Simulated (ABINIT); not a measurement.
# Run report: Si$_{3}$C, phonon calculation (part 4 of 4)

Continued. System: Si$_{3}$C (P1, 4 atoms in the cell). Method: Kohn-Sham DFT of a periodic cell, PBE with D3(BJ), JTH PAW PBE v2.0, no spin polarisation (ABINIT 10.8.3); cutoff 380.96 eV, 8×8×4 k-mesh, fermi-dirac of 0.05 eV. The structure was made by a generator; it need not be a known phase. The settings are looser than a standard set-up, so the numbers are not reference values.

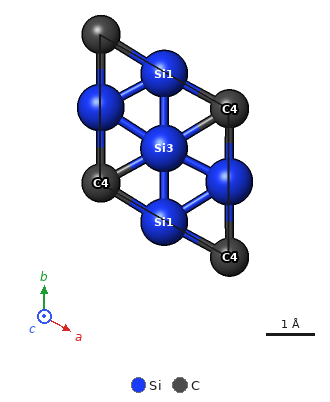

**Figure 1.** The input geometry (ball-and-stick view of the cell of the calculation, along the c axis; atoms are numbered from 1 in the order of the input). An atom can appear more than once, as a periodic image.

## Log, continued
```
   2    4   1    1        -0.0034425924        -0.0000000000
   2    4   2    1        -0.1109234767        -0.0000000000
   2    4   3    1        -0.0005589061         0.0000000000
   2    4   1    2         0.2916006264        -0.0000000000
   2    4   2    2        -0.6092499618        -0.0000000000
   2    4   3    2         0.0004053172        -0.0000000000
   2    4   1    3        -0.2989933348         0.0000000000
   2    4   2    3        -0.6109535273         0.0000000000
   2    4   3    3        -0.0026950380        -0.0000000000
   2    4   1    4         0.0108353008         0.0000000000
   2    4   2    4         1.3311269658         0.0000000000
   2    4   3    4         0.0028486269         0.0000000000

   3    4   1    1        -0.0001886896         0.0000000000
   3    4   2    1         0.0002659860         0.0000000000
   3    4   3    1         0.0658515648        -0.0000000000
   3    4   1    2        -0.0003401606        -0.0000000000
   3    4   2    2         0.0001960130        -0.0000000000
   3    4   3    2         0.0686387781        -0.0000000000
   3    4   1    3        -0.0016540511         0.0000000000
   3    4   2    3        -0.0033560635        -0.0000000000
   3    4   3    3         0.0711988467        -0.0000000000
   3    4   1    4         0.0021829013        -0.0000000000
   3    4   2    4         0.0028940645         0.0000000000
   3    4   3    4        -0.2056891896         0.0000000000

  Phonon wavevector (reduced coordinates) :  0.00000  0.00000  0.00000
 Phonon energies in Hartree :
  -4.810197E-03 -4.789606E-03 -3.276181E-03 -8.531385E-07 -8.974812E-08
   1.523183E-07  9.386782E-04  7.013981E-03  7.060152E-03  9.269087E-03
   9.333340E-03  1.136537E-02
 Phonon frequencies in cm-1    :
  -1.055716E+03 -1.051197E+03 -7.190387E+02 -1.872423E-01 -1.969743E-02
   3.343001E-02  2.060160E+02  1.539391E+03  1.549524E+03  2.034329E+03
   2.048431E+03  2.494411E+03

== END DATASET(S) ==============================================================
================================================================================

 -outvars: echo values of variables after computation  --------
            acell      1.0000000000E+00  1.0000000000E+00  1.0000000000E+00 Bohr
           etotal1    -1.5737703272E+01
           etotal2    -1.6405988347E+01
            fcart1     1.4881355427E-01  1.2691061674E-01 -3.5670264556E-02
                      -6.2027472106E-03 -1.5851564895E-01 -2.2326244231E-04
                      -9.3391859988E-02  7.6626312016E-02  3.6893348246E-02
                      -4.9218947072E-02 -4.5021279808E-02 -9.9982124841E-04
            fcart2     0.0000000000E+00  0.0000000000E+00  0.0000000000E+00
                       0.0000000000E+00  0.0000000000E+00  0.0000000000E+00
                       0.0000000000E+00  0.0000000000E+00  0.0000000000E+00
                       0.0000000000E+00  0.0000000000E+00  0.0000000000E+00
            rprim      5.9587069795E+00  0.0000000000E+00  0.0000000000E+00
                      -2.9793534897E+00  5.1603916301E+00  0.0000000000E+00
                       0.0000000000E+00  0.0000000000E+00  8.3953688452E+00
           strten1    -2.4614853861E-02 -2.4679040759E-02  4.0046361282E-04
                       4.7864388515E-06  2.8378375208E-05 -1.5875590759E-04
           strten2     0.0000000000E+00  0.0000000000E+00  0.0000000000E+00
                       0.0000000000E+00  0.0000000000E+00  0.0000000000E+00
           xangst      1.5942182342E+00 -3.1368259052E-02  2.1973464596E+00
                      -7.8947913250E-01  1.4002362657E+00  2.2131000534E+00
                       8.0976374493E-01  1.3215084074E+00  2.2298221424E+00
                       1.6978469680E-02  1.6119686009E-02  2.2122070832E+00
             xred      4.9984200000E-01 -1.1487000000E-02  4.9460400000E-01
                       6.0090000000E-03  5.1276400000E-01  4.9815000000E-01
                       4.9877300000E-01  4.8393400000E-01  5.0191400000E-01
                       8.3360000000E-03  5.9030000000E-03  4.9794900000E-01
 Calculation completed.
```

## File anaddb.abo
```
.Version 10.8.3 of ANADDB
================================================================================

 -outvars_anaddb: echo values of input variables ----------------------

 Miscellaneous information :
         asr         1
      chneut         0
 First list of wavevector (reduced coord.) :
       nph1l         1
       qph1l
                     0.00000000E+00  0.00000000E+00  0.00000000E+00    1.000E+00

================================================================================

 read the DDB information and perform some checks

  ==== Info on the Cryst% object ====
 Real(R)+Recip(G) space primitive vectors, cartesian coordinates (Bohr,Bohr^-1):
 R(1)=  5.9587070  0.0000000  0.0000000  G(1)=  0.1678216  0.0968919  0.0000000
 R(2)= -2.9793535  5.1603916  0.0000000  G(2)=  0.0000000  0.1937837  0.0000000
 R(3)=  0.0000000  0.0000000  8.3953688  G(3)=  0.0000000  0.0000000  0.1191133
 Unit cell volume ucvol=  2.5815139E+02 bohr^3
 Angles (23,13,12)=  9.00000000E+01  9.00000000E+01  1.20000000E+02 degrees
 Time-reversal symmetry is present
 Reduced atomic positions [iatom, xred, symbol]:
    1)    0.4998420 -0.0114870  0.4946040  Si
    2)    0.0060090  0.5127640  0.4981500  Si
    3)    0.4987730  0.4839340  0.5019140  Si
    4)    0.0083360  0.0059030  0.4979490   C

 DDB file with 3 blocks has been read.

================================================================================

 Treat the first list of vectors

  Phonon wavevector (reduced coordinates) :  0.00000  0.00000  0.00000
 Phonon energies in Hartree :
  -4.810197E-03 -4.789606E-03 -3.276181E-03 -8.531385E-07 -8.974785E-08
   1.523183E-07  9.386782E-04  7.013981E-03  7.060152E-03  9.269087E-03
   9.333340E-03  1.136537E-02
 Phonon frequencies in cm-1    :
  -1.055716E+03 -1.051197E+03 -7.190387E+02 -1.872423E-01 -1.969738E-02
   3.343001E-02  2.060160E+02  1.539391E+03  1.549524E+03  2.034329E+03
   2.048431E+03  2.494411E+03

 Analysis of degeneracies and characters (maximum tolerance=1.00E-06 a.u.)
 For each vibration mode, or group of modes if degenerate,
 the characters are given for each symmetry operation (see the list in the log file).
 Symmetry characters of vibration mode #   1
  1.0
 Symmetry characters of vibration mode #   2
  1.0
 Symmetry characters of vibration mode #   3
  1.0
 Symmetry characters of vibration mode #   4
       degenerate with vibration modes #   5 to    6
  3.0
 Symmetry characters of vibration mode #   7
  1.0
 Symmetry characters of vibration mode #   8
  1.0
 Symmetry characters of vibration mode #   9
  1.0
 Symmetry characters of vibration mode #  10
  1.0
 Symmetry characters of vibration mode #  11
  1.0
 Symmetry characters of vibration mode #  12
  1.0

================================================================================

 anaddb : the run completed successfully.
```

The run was set up as follows.

## The input
```
# Datasets
ndtset 2

# Pseudopotentials
pp_dirpath "./"
pseudos "Si.GGA_PBE-JTH.xml, C.GGA_PBE-JTH.xml"

# Structure
acell 3*1.0
rprim
     5.9587069795     0.0000000000     0.0000000000
    -2.9793534897     5.1603916301     0.0000000000
     0.0000000000     0.0000000000     8.3953688452
ntypat 2
znucl 14 6
natom 4
typat 1 1 1 2
chkprim 0
chksymtnons 0
tolsym 1.0e-6
xred
   0.4998420000  -0.0114870000   0.4946040000
   0.0060090000   0.5127640000   0.4981500000
   0.4987730000   0.4839340000   0.5019140000
   0.0083360000   0.0059030000   0.4979490000

# Plane-wave basis
ecut 380.959407 eV
pawecutdg 28.0
pawxcdev 0
pawovlp -1

# k points
ngkpt 8 8 4
nshiftk 1
shiftk 0.0 0.0 0.0

# Exchange and correlation
ixc 11
vdw_xc 7

# Bands and occupations
nband 16
occopt 3
tsmear 0.05 eV

# SCF cycle
nstep 80
nnsclo 2

# Output
prteig 0
prtebands 0
prtwf 0
prtden 0
prtpot 0

# Dataset 1: ground state
kptopt1 1
tolvrs1 1.0e-11
prtwf1 1
tolwfr1 1.0e-14
nbdbuf1 4
nline1 6

# Dataset 2: response at q = 0 to atomic displacements
rfphon2 1
rfatpol2 1 4
rfdir2 1 1 1
getwfk2 1
kptopt2 2
nqpt2 1
qpt2 0.0 0.0 0.0
tolvrs2 1.0e-6
```

## File mrgddb.in
```
merged_DDB
Si3C
2
runo_DS1_DDB
runo_DS2_DDB
```

## File anaddb.abi
```
ddb_filepath "merged_DDB"
output_file "anaddb.abo"
outdata_prefix "ana"
asr 1
chneut 0
dipdip 0
dieflag 0
enunit 0
eivec 0
nph1l 1
qph1l 0.0 0.0 0.0 1.0
```

Command:
```bash
abinit run.abi > log 2>&1
mrgddb < mrgddb.in > mrgddb.log 2>&1
anaddb anaddb.abi > anaddb.log 2>&1
```

## Key numbers

| quantity | value |
| --- | --- |
| outcome | converged |
| space group (tolerance 0.01 Å) | P1 (1) |
| electrons treated | 16 |
| free energy | −428.2447 eV |
| Fermi energy | 11.609 eV |
| gap on the k-point mesh | none (metallic) |
| pressure | 479.50 GPa |
| largest force (length of the vector) | 10.223 eV/Å |
| hardware | 1 thread of Intel Xeon (Granite Rapids), 32 GiB of memory available, shared host |
| wall time | 13 min |
| peak memory | 0.29 GiB |

## Notes

Settings noted for this run: nnsclo set to 2. The settings depart from the standard set-up of this series, which can bear on the numbers. Points of doubt noted for this run: absurd pressure; atoms not at rest; cutoff too low for stress; k mesh coarse for metal response; PAW spheres overlap.
